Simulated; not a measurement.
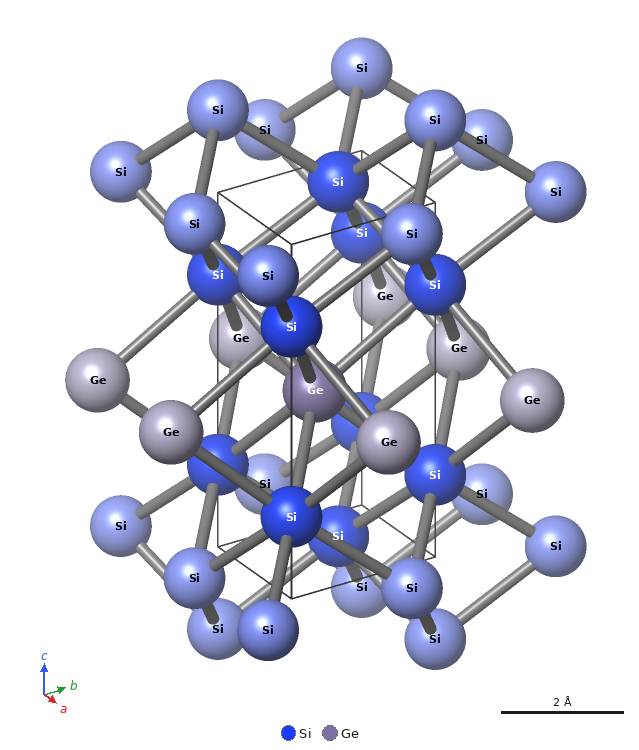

Shown here is a ball-and-stick view of the crystal, taken slightly off an axis. One conventional unit cell is framed, with atoms on its boundary repeated. Periodic images bonded to atoms of the box are shown as well, in fainter colours. Cell: a = 3.64 Å, b = 3.64 Å, c = 6.03 Å, α = 90.00°, β = 90.00°, γ = 120.00°.

The structure comes from a structure type filled with these elements by a generator (whether the compound takes this form wasn't checked). Earlier steps of the study may have refined or changed the cell and positions. The program was used for an electronic-structure calculation on it.

What can be read from this drawing?

Answer. Chemical formula Si₃Ge. The symmetry is that of P-6m2 (No. 187), on a primitive hexagonal lattice. The cell has 4 atoms, namely 3 Si, 1 Ge. Going by the bonds shown, the numbers of neighbours are Si 6 and Ge 6.

Run with an electronic-structure code, DFT PBE, scalar-relativistic, plane waves, PAW and these settings: wavefunction cutoff 420 eV, k-point mesh 12×12×8, Gaussian smearing of 0.1 eV, no spin polarisation.

Predict the gap.

Answer. No gap: in this calculation bands cross the Fermi level.

What are the atomic charges by Bader's partition?

Answer. Si -0.10 to +0.08 e; Ge -0.06 e.

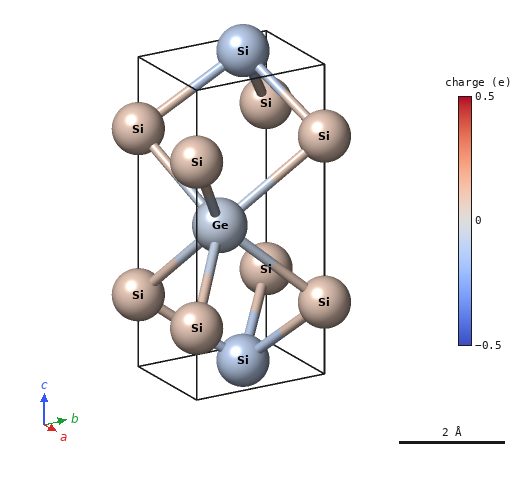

The atoms coloured by those charges. The run's cell of 4 atoms is drawn.

Is this the optimised geometry for these settings?

Answer. Yes. All forces vanish to within 0.01 eV/Å. The pressure is 0.0 GPa, close to zero.

Cost: the PBE single point behind this (4 atoms in its input) took 82 s (wall time) on one thread of Arm Neoverse V1, with a peak memory of 0.43 GiB. Launch command: `dft run input.yaml --threads 1 --pin off --max-ram 2048MiB --backend cpu --events-out ev --progress --plain --runs-dir out`. The host was shared with other jobs. The program was a development build.
